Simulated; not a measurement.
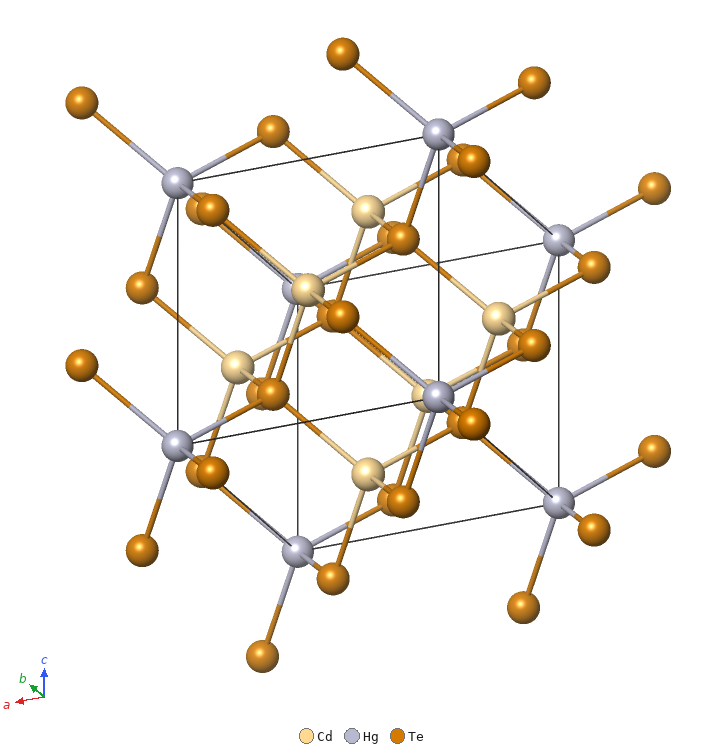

The crystal in a ball-and-stick representation, seen from a general direction. The wireframe shows the conventional unit cell. Periodic images bonded to atoms of the box are shown as well.

Cd$_{3}$HgTe$_{4}$, space group P-43m (No. 215), a = 6.63 Å, b = 6.63 Å, c = 6.63 Å, α = 90.00°, β = 90.00°, γ = 90.00°.

Computational set-up: DFT PBE, scalar-relativistic, plane waves, PAW, a basis cut at 420 eV, the zone sampled with 6×6×6 points, Gaussian smearing of 0.01 eV, no spin polarisation.

Question: Classify it as metallic or gapped, with the value.

Answer: A semiconductor at this level, with a gap of 0.18 eV, direct.

The model was built from a structure type filled with these elements by a generator (whether the compound takes this form wasn't checked). Earlier steps of the study, as a rule a relaxation of our own, may have changed the cell and positions, so they can lie some per cent off the listed ones. The program was used for an electronic-structure calculation on it.

Time and hardware: the run behind this (8 atoms in its input, 3 SCF iterations) took 11 s (wall time) on 4 threads of AMD EPYC 9R45 (Zen 5), with a peak memory of 1.1 GiB. The host was shared, so the time is rough. The program was a development build.
